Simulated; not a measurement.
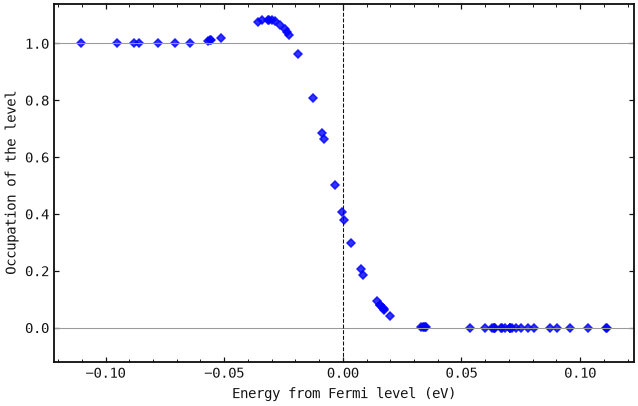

Occupations of the one-electron levels of the k mesh against their energy, from a run on ErAg, space group P1 (No. 1), 2 atoms in the cell, with the program.

Q: Which smearing scheme was used (Fermi-Dirac, Gaussian, Methfessel-Paxton or cold), and about what width?

A: cold (Marzari-Vanderbilt) smearing with a width of 0.022 eV. The occupations overshoot 1 below the Fermi level (up to 1.08) but never turn negative, and they are not symmetric about it.

Run time: the run behind this (2 atoms in its input) took 5.1 min of wall time on one thread of Intel Xeon 6975P-C (Granite Rapids). The host was shared, so the time is rough. The program was a development build.
